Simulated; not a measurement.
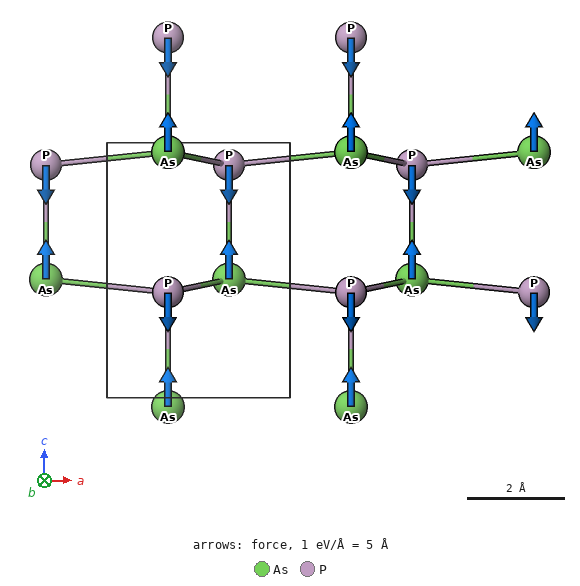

Starting geometry of crystalline AsP (built on the BeO-186 type type) with the computed forces as blue arrows. Style: ball-and-stick. Shown: the cell of the calculation, repeated 2 × 1 × 1 with one cell outlined, along the b axis.

These are results of DFT, r2SCAN+rVV10, plane waves, PAW, not measurements. Settings: plane-wave cutoff 500 eV; k-point mesh 6 × 6 × 4; occupations fermi dirac; smearing width 0.03 eV; no spin polarisation; cell and atoms relaxed; force threshold 0.01 eV/Å; at most 120 steps.

> What follows when this structure is relaxed?

It isn't relaxed: the largest force vector, on As atoms, is 0.17 eV/Å. The atoms end up moving mostly along the starting forces (cosine between the two patterns 1.00). The energy falls by 15.0 meV per cell of the calculation in 3 accepted moves (6 points after the start). Largest force component: 0.17 eV/Å at the start, 0.00068 eV/Å at the end. The pressure goes from 0.52 to 0.00 GPa. The line search rejected the trial steps at points 2, 4 of the run, counted from 0. The SCF was repeated once at an unchanged geometry on a basis and grid sized afresh for the cell, which shifted the energy by 0.3 meV per cell of the calculation at most. The largest moves relative to the cell, 0.032 Å, are those of As and P atoms. By element the largest moves are P 0.032 Å, As 0.032 Å. The drawn cell changes as follows: a = b 4.364 → 4.395 Å (+0.7 %), c 5.260 → 5.326 Å (+1.3 %); the volume changes by +2.7 %. Some distances before and after: As–P 2.367 → 2.333 Å, As–P 2.533 → 2.559 Å. The space group stays P6_3mc (No. 186).

Cost: a run of the r2SCAN+rVV10 relaxation behind this (4 atoms in its input) took 94 s of wall time on 2 threads of Arm Neoverse N1, with a peak memory of 0.61 GiB. Command: `dft run input.yaml --threads 2 --pin off --max-ram 2211MiB --backend cpu --events-out ev --progress --plain --runs-dir out`. The host was shared, and the program was a development build.
